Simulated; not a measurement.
# Conductance against length: (CH2)3 chain with nitrile ends, between Au (111) faces with adatoms, and longer members

Wanted: G and thermopower along the series, and a fit against length.

Main program and level: unnamed code; DFT PBE, plane waves, PAW; relaxation of a junction, electrodes held but for their tips, in the first sound run; inputs show where later runs differ.

### Step 1. Starting point

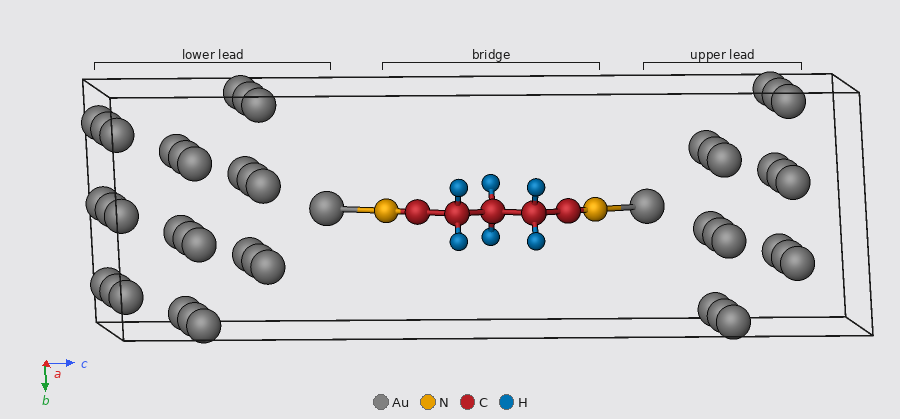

Start, viewed from the side, with the c axis across the page; gold grey, nitrogen orange, carbon red, hydrogen blue.

The cell holds 60 atoms: 47 Au, 2 N, 5 C and 6 H. Cell: a = 8.825 Å, b = 8.825 Å, c = 24.579 Å, α = 90.0°, β = 90.0°, γ = 60.0°. Electrodes: Au (111) 3x3 face with an adatom; the apex atoms were set 10.505 Å apart; the free molecule is N#CCCCC#N. Regions: lower lead, 28 atoms (28 Au); bridge, 13 atoms (2 N, 5 C and 6 H); upper lead, 19 atoms (19 Au). The structure is stacked along c, and the current runs across the ab planes.

### Step 2. Relaxing the junction, 60 atoms, molecule alkane C3, nitrile ends, units 3

The bridge and the electrodes' tips relax, while 45 atoms stay at the lead's spacing, so that the ends still repeat as a lead.

Contents of input.yaml:

```yaml
crystal:
  lattice:
    - [8.8246926292, 0.0, 0.0]
    - [4.4123463146, 7.6424079975, 0.0]
    - [0.0, 0.0, 24.5789755683]
  atoms:
    - { symbol: Au, position: [0.833333333, 0.833333333, 0.0] }
    - { symbol: Au, position: [0.833333333, 0.166666667, 0.0] }
    - { symbol: Au, position: [0.833333333, 0.5, 0.0] }
    - { symbol: Au, position: [0.166666667, 0.833333333, 0.0] }
    - { symbol: Au, position: [0.166666667, 0.166666667, 0.0] }
    - { symbol: Au, position: [0.166666667, 0.5, 0.0] }
    - { symbol: Au, position: [0.5, 0.833333333, 0.0] }
    - { symbol: Au, position: [0.5, 0.166666667, 0.0] }
    - { symbol: Au, position: [0.5, 0.5, 0.0] }
    - { symbol: Au, position: [0.944444444, 0.944444444, 0.09771673] }
    - { symbol: Au, position: [0.944444444, 0.277777778, 0.09771673] }
    - { symbol: Au, position: [0.944444444, 0.611111111, 0.09771673] }
    - { symbol: Au, position: [0.277777778, 0.944444444, 0.09771673] }
    - { symbol: Au, position: [0.277777778, 0.277777778, 0.09771673] }
    - { symbol: Au, position: [0.277777778, 0.611111111, 0.09771673] }
    - { symbol: Au, position: [0.611111111, 0.944444444, 0.09771673] }
    - { symbol: Au, position: [0.611111111, 0.277777778, 0.09771673] }
    - { symbol: Au, position: [0.611111111, 0.611111111, 0.09771673] }
    - { symbol: Au, position: [0.055555556, 0.055555556, 0.19543346] }
    - { symbol: Au, position: [0.055555556, 0.388888889, 0.19543346] }
    - { symbol: Au, position: [0.055555556, 0.722222222, 0.19543346] }
    - { symbol: Au, position: [0.388888889, 0.055555556, 0.19543346] }
    - { symbol: Au, position: [0.388888889, 0.388888889, 0.19543346] }
    - { symbol: Au, position: [0.388888889, 0.722222222, 0.19543346] }
    - { symbol: Au, position: [0.722222222, 0.055555556, 0.19543346] }
    - { symbol: Au, position: [0.722222222, 0.388888889, 0.19543346] }
    - { symbol: Au, position: [0.722222222, 0.722222222, 0.19543346] }
    - { symbol: Au, position: [0.5, 0.5, 0.286310019] }
    - { symbol: "N", position: [0.642200294, 0.499999991, 0.36056547] }
    - { symbol: C, position: [0.716661377, 0.499999986, 0.399448239] }
    - { symbol: C, position: [0.810994139, 0.499999919, 0.448675053] }
    - { symbol: C, position: [0.713270741, 0.500000334, 0.5] }
    - { symbol: C, position: [0.810993823, 0.50000052, 0.551324944] }
    - { symbol: C, position: [0.716661172, 0.500000397, 0.600551758] }
    - { symbol: "N", position: [0.642200157, 0.500000261, 0.63943453] }
    - { symbol: H, position: [0.827120384, 0.61536144, 0.448447032] }
    - { symbol: H, position: [0.942481732, 0.384638082, 0.448447077] }
    - { symbol: H, position: [0.696030973, 0.385040834, 0.500000054] }
    - { symbol: H, position: [0.581071673, 0.614960121, 0.499999945] }
    - { symbol: H, position: [0.942481482, 0.384638857, 0.551552973] }
    - { symbol: H, position: [0.827119672, 0.615362305, 0.551552916] }
    - { symbol: Au, position: [0.5, 0.5, 0.713689981] }
    - { symbol: Au, position: [0.277777778, 0.277777778, 0.80456654] }
    - { symbol: Au, position: [0.277777778, 0.611111111, 0.80456654] }
    - { symbol: Au, position: [0.277777778, 0.944444444, 0.80456654] }
    - { symbol: Au, position: [0.611111111, 0.277777778, 0.80456654] }
    - { symbol: Au, position: [0.611111111, 0.611111111, 0.80456654] }
    - { symbol: Au, position: [0.611111111, 0.944444444, 0.80456654] }
    - { symbol: Au, position: [0.944444444, 0.277777778, 0.80456654] }
    - { symbol: Au, position: [0.944444444, 0.611111111, 0.80456654] }
    - { symbol: Au, position: [0.944444444, 0.944444444, 0.80456654] }
    - { symbol: Au, position: [0.388888889, 0.388888889, 0.90228327] }
    - { symbol: Au, position: [0.388888889, 0.722222222, 0.90228327] }
    - { symbol: Au, position: [0.388888889, 0.055555556, 0.90228327] }
    - { symbol: Au, position: [0.722222222, 0.388888889, 0.90228327] }
    - { symbol: Au, position: [0.722222222, 0.722222222, 0.90228327] }
    - { symbol: Au, position: [0.722222222, 0.055555556, 0.90228327] }
    - { symbol: Au, position: [0.055555556, 0.388888889, 0.90228327] }
    - { symbol: Au, position: [0.055555556, 0.722222222, 0.90228327] }
    - { symbol: Au, position: [0.055555556, 0.055555556, 0.90228327] }
kpoints:
  mp_grid: { grid: [2, 2, 1] }
scf:
  occupations: { method: fermi_dirac, width: 0.1 }
hamiltonian:
  xc: pbe
relax:
  constraints:
    - { sites: [0, 1, 2, 3, 4, 5, 6, 7, 8, 9, 10, 11, 12, 13, 14, 15, 16, 17, 18, 19, 20, 21, 22, 23, 24, 25, 26, 42, 43, 44, 45, 46, 47, 48, 49, 50, 51, 52, 53, 54, 55, 56, 57, 58, 59] }
  f_tol: 0.05
  max_steps: 35
```

Run with:

```bash
$ dft run input.yaml --threads 16 --pin off --max-ram 61440MiB --backend cuda --events-out ev --progress --plain --runs-dir out --max-vram 78GiB
```

Numbers of over 12 decimals in the logs are rounded to 6 here.

What it wrote:

```text
Warning: the atoms were moved onto the symmetric positions of the space group found under crystal.symmetry.tolerance 1.0e-5 (fractional; no operation is sought that the atoms, as they stand in a round, miss by more than twice it, and no atom is moved by as much as it), and the run uses the moved positions. Before a round's move an operation carried an atom to 7.19e-6 Å from where it should land, the largest such dist [...]
[...]
SCF 1 converged in 8 iterations: F = -620127.239541 eV  dr2 = 1.09e-5
[...]
SCF 2 converged in 7 iterations: F = -620127.348463 eV  dr2 = 6.25e-6
[...]
SCF 3 converged in 6 iterations: F = -620127.421177 eV  dr2 = 6.70e-6
[...]
SCF 4 converged in 6 iterations: F = -620127.483480 eV  dr2 = 1.60e-5
[...]
SCF 5 converged in 7 iterations: F = -620127.499608 eV  dr2 = 6.01e-7
[...]
SCF 6 converged in 7 iterations: F = -620127.503528 eV  dr2 = 8.64e-8
[...]
SCF 7 converged in 7 iterations: F = -620127.505099 eV  dr2 = 2.54e-8
[...]
SCF converged after 7 iterations
[...]
F+E_penalty+E_count = -620127.50509891 eV   max|allowed force component| = 3.255e-2 eV/Å
  atoms:
    - { symbol: Au, position: [0.833333, 0.833333, 2.4286128663675302e-17] }
    - { symbol: Au, position: [0.833333333, 0.166667, 2.4286128663675302e-17] }
    - { symbol: Au, position: [0.833333, 0.5, 2.4286128663675302e-17] }
    - { symbol: Au, position: [0.166666667, 0.833333, 2.4286128663675302e-17] }
    - { symbol: Au, position: [0.166667, 0.166667, 2.4286128663675302e-17] }
    - { symbol: Au, position: [0.166666667, 0.5, 2.4286128663675302e-17] }
    - { symbol: Au, position: [0.5, 0.833333, 2.4286128663675302e-17] }
    - { symbol: Au, position: [0.5, 0.166667, 2.4286128663675302e-17] }
    - { symbol: Au, position: [0.500000, 0.5, 2.4286128663675302e-17] }
    - { symbol: Au, position: [0.944444, 0.944444, 0.097717] }
    - { symbol: Au, position: [0.944444, 0.277778, 0.097717] }
    - { symbol: Au, position: [0.944444, 0.611111, 0.097717] }
    - { symbol: Au, position: [0.277778, 0.944444, 0.097717] }
    - { symbol: Au, position: [0.277778, 0.277778, 0.097717] }
    - { symbol: Au, position: [0.277777778, 0.611111, 0.097717] }
    - { symbol: Au, position: [0.611111, 0.944444, 0.097717] }
    - { symbol: Au, position: [0.611111, 0.277778, 0.097717] }
    - { symbol: Au, position: [0.611111111, 0.611111, 0.097717] }
    - { symbol: Au, position: [0.055556, 0.055556, 0.19543346] }
    - { symbol: Au, position: [0.055556, 0.388889, 0.19543346] }
    - { symbol: Au, position: [0.055556, 0.722222, 0.19543346] }
    - { symbol: Au, position: [0.388889, 0.055556, 0.19543346] }
    - { symbol: Au, position: [0.388889, 0.388889, 0.19543346] }
    - { symbol: Au, position: [0.388889, 0.722222, 0.19543346] }
    - { symbol: Au, position: [0.722222222, 0.055556, 0.19543346] }
    - { symbol: Au, position: [0.722222, 0.388889, 0.19543346] }
    - { symbol: Au, position: [0.722222, 0.722222, 0.19543346] }
    - { symbol: Au, position: [0.492749, 0.496682, 0.283435] }
    - { symbol: N, position: [0.562915, 0.508456, 0.364126] }
    - { symbol: C, position: [0.648210, 0.506535, 0.400444] }
    - { symbol: C, position: [0.747324, 0.503462, 0.447945] }
    - { symbol: C, position: [0.652164, 0.5, 0.5] }
    - { symbol: C, position: [0.750786, 0.496538, 0.552055] }
    - { symbol: C, position: [0.654745, 0.493465, 0.599556] }
    - { symbol: N, position: [0.571371, 0.491544, 0.635874] }
    - { symbol: H, position: [0.763646, 0.619263, 0.446905] }
    - { symbol: H, position: [0.879232, 0.387737, 0.445423] }
    - { symbol: H, position: [0.635610, 0.384726, 0.499276] }
    - { symbol: H, position: [0.520337, 0.615274, 0.500724] }
    - { symbol: H, position: [0.882910, 0.380737, 0.553095] }
    - { symbol: H, position: [0.766969, 0.612263, 0.554577] }
    - { symbol: Au, position: [0.489430, 0.503318, 0.716565] }
    - { symbol: Au, position: [0.277778, 0.277778, 0.80456654] }
    - { symbol: Au, position: [0.277777778, 0.611111, 0.80456654] }
    - { symbol: Au, position: [0.277778, 0.944444, 0.80456654] }
    - { symbol: Au, position: [0.611111, 0.277778, 0.80456654] }
    - { symbol: Au, position: [0.611111111, 0.611111, 0.80456654] }
    - { symbol: Au, position: [0.611111, 0.944444, 0.80456654] }
    - { symbol: Au, position: [0.944444, 0.277778, 0.80456654] }
    - { symbol: Au, position: [0.944444, 0.611111, 0.80456654] }
    - { symbol: Au, position: [0.944444, 0.944444, 0.80456654] }
    - { symbol: Au, position: [0.388889, 0.388889, 0.90228327] }
    - { symbol: Au, position: [0.388889, 0.722222, 0.90228327] }
    - { symbol: Au, position: [0.388889, 0.055556, 0.90228327] }
    - { symbol: Au, position: [0.722222, 0.388889, 0.90228327] }
    - { symbol: Au, position: [0.722222, 0.722222, 0.90228327] }
    - { symbol: Au, position: [0.722222222, 0.055556, 0.90228327] }
    - { symbol: Au, position: [0.055556, 0.388889, 0.90228327] }
    - { symbol: Au, position: [0.055556, 0.722222, 0.90228327] }
    - { symbol: Au, position: [0.055556, 0.055556, 0.90228327] }
```

Run time: 7.9 s. Hardware: 1 × NVIDIA GB200 with 16 threads of Arm Neoverse V2, shared host; peak memory 1.6 GiB.

This run has no spin polarisation although its electron count is odd.

Relaxation path:

```
step  energy less that of the first step (eV)  largest force component (eV/Å)
   1                                   0.0000                          0.5007
   2                                  -0.1089                          0.5934
   3                                  -0.1816                          0.3486
   4                                  -0.2439                          0.1407
   5                                  -0.2601                          0.1112
   6                                  -0.2640                          0.0711
   7                                  -0.2656                          0.0325
```

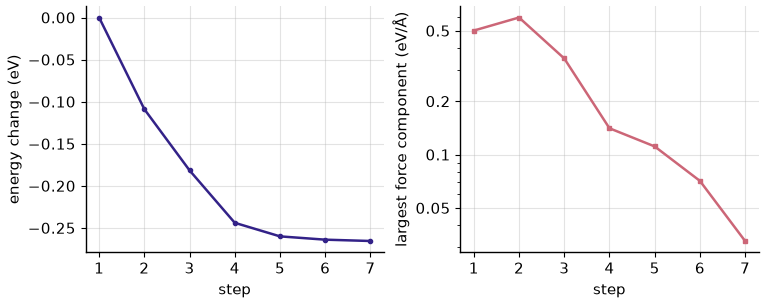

Energy and largest force along the relaxation.

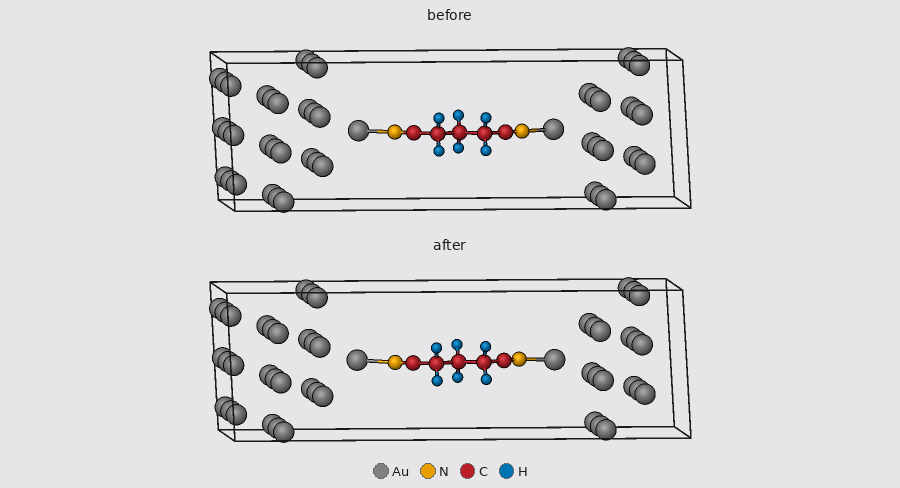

The structure before and after the relaxation, drawn at the same scale.

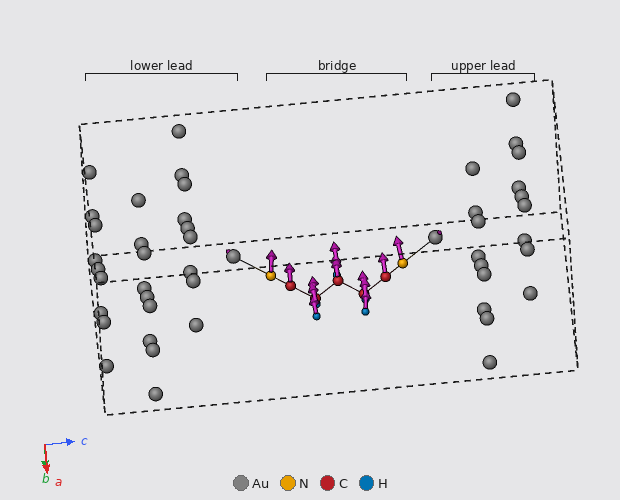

Displacements in the relaxation, exaggerated; the longest in the cell stands for 0.67 Å.

The atoms that moved most (Å):

```
atom      dx      dy      dz  length
 N35  -0.662  -0.065  -0.088   0.671
 N29  -0.662   0.065   0.088   0.671
 C34  -0.575  -0.050  -0.024   0.578
 C30  -0.575   0.050   0.024   0.578
 H41  -0.544  -0.024   0.074   0.550
 H37  -0.544   0.024  -0.074   0.550
 C33  -0.547  -0.026   0.018   0.548
 C31  -0.547   0.026  -0.018   0.548
```

This step gave:

* energy at zero smearing: -620127.0114 eV

The largest force component on a free atom ends at 0.033 eV/Å, under the limit of 0.05. The apex atoms end 10.65 Å apart, and their nearest bridge atoms lie at 2.10 Å (Au–N) and 2.10 Å (Au–N).

(Continued in part 2 of 5.)

[Logs are printed without paths, hosts, clocks, repeated set-up lines and the standing remarks that a program may print on its own settings, such as how far it seeks lower states.]

[Hosts, paths, dates, database ids (printed as entryN), source tags and the programs' standing remarks are cut or masked in the printed files.]
